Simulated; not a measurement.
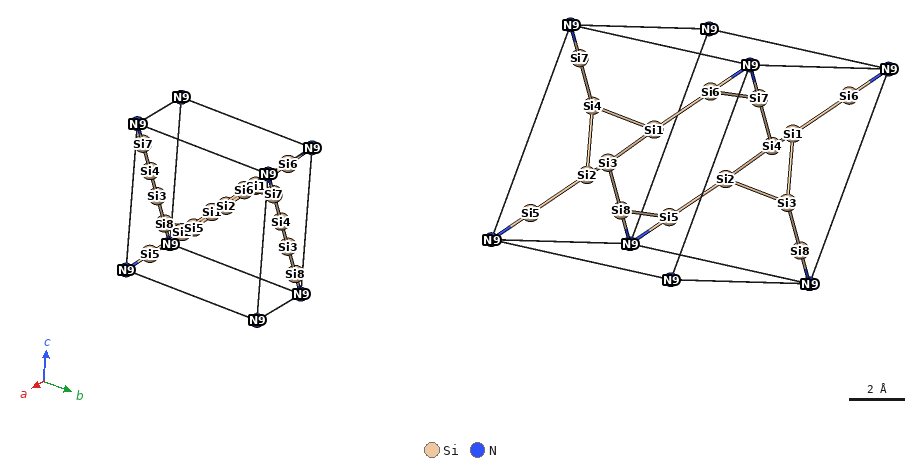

Two geometries of solid Si₈N (a generated structure, set up in I4/mmm) (coarse preliminary run), drawn at one scale. One is the start of a relaxation, the other its converged end. The picture is a ball-and-stick view of the cell of the calculation, seen slightly off an axis.

Computed with DFT PBE, scalar-relativistic, plane waves, PAW. Set-up: plane-wave cutoff 420 eV; k-point mesh 4 × 4 × 4; occupations gaussian; smearing width 0.1 eV; no spin polarisation; cell and atoms relaxed; force threshold 0.04 eV/Å; at most 70 steps.

### Which of the two is the end point?

The right one is the relaxed one. The largest moves relative to the cell, 0.31 Å, are those of Si1, Si2, Si3 and Si4. Si3 goes along [−1 0 −1]. N stays in place. The drawn cell changes as follows: a = b = c 5.437 → 8.637 Å (+58.9 %), α 104.8° → 91.3°, β 104.8° → 91.3°, γ 119.2° → 162.8°; the volume changes by +55.5 %. Among the contacts that change: Si1–Si1 5.501 → 2.580 Å, Si1–Si5 2.896 → 5.772 Å, Si1–Si7 2.850 → 4.832 Å, Si1–Si2 1.387 → 3.139 Å. Near contacts open: Si1–Si2 (1.39 → 3.14 Å), Si3–Si4 (1.39 → 3.14 Å), Si5–Si6 (2.23 → 3.67 Å), Si7–Si8 (2.23 → 3.67 Å). The space group stays I4/mmm (No. 139). Over 26 accepted moves (29 points after the start) the energy falls by 18288 meV per atom. Largest force component: 77 eV/Å at the start, 0.028 eV/Å at the end. Pressure: 418.60 GPa at the start and 0.18 GPa at the end. The line search rejected the trial step at point 19 of the run, counted from 0. The SCF was repeated twice at an unchanged geometry on a basis and grid sized afresh for the cell, which shifted the energy by 457 meV per atom at most. Cost: 2.3 min on 1 thread of Arm Neoverse V1, with other jobs on the host, peak memory 0.52 GiB.
